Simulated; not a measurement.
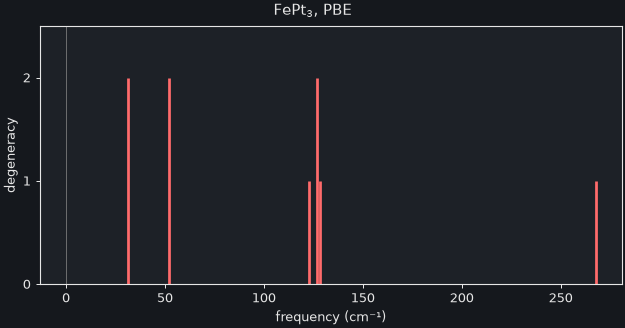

**Figure.** Zone-centre optical phonon frequencies (the three acoustic modes are left out) for FePt₃, space group P-6m2 (No. 187) (cell built by us, not taken from a database).

No frequency is imaginary, so the structure is stable to these displacements (zone-boundary modes weren't tested here). The highest mode lies at 267.7 cm⁻¹. The optical modes lie at 31.1 (×2), 52.0 (×2), 122.8, 126.6 (×2), 128.6, 267.7 cm⁻¹.

Computed with an electronic-structure code: harmonic phonon frequencies at the zone centre with atoms at rest in the given cell, without the long-range term of polar modes, the three translations left out, imaginary frequencies are negative; plane waves with PAW datasets, Γ-centred k mesh. Level: PBE, collinear spin. The state reached is ferromagnetic.

wave cutoff 420 eV; k mesh 18×18×6; occupations Gaussian; smearing width 0.2 eV; pressure 0 GPa; phonon method linear response.

The given structure:
```cif
data_structure
_symmetry_space_group_name_H-M 'P 1'
_symmetry_Int_Tables_number 1
_cell_length_a 2.7510
_cell_length_b 2.7510
_cell_length_c 9.1285
_cell_angle_alpha 90.000
_cell_angle_beta 90.000
_cell_angle_gamma 120.000
_cell_volume 59.83
loop_
_atom_site_label
_atom_site_type_symbol
_atom_site_fract_x
_atom_site_fract_y
_atom_site_fract_z
_atom_site_occupancy
Fe1 Fe 0.66667 0.33333 0.50000 1
Pt1 Pt 0.66667 0.33333 0.00000 1
Pt2 Pt 0.33333 0.66667 0.73123 1
Pt3 Pt 0.33333 0.66667 0.26877 1
```

Caveats: metal sensitive to the k mesh.

Cost: the PBE phonon run behind this took 9 min of wall time on 4 threads of Intel Xeon 6975P-C (Granite Rapids), with a peak memory of 4.6 GiB. The command was `dft run input.yaml --threads 4 --pin off --max-ram 8192MiB --backend cpu --events-out ev --progress --plain --runs-dir out`. The host was shared with other jobs. The program was a development build.
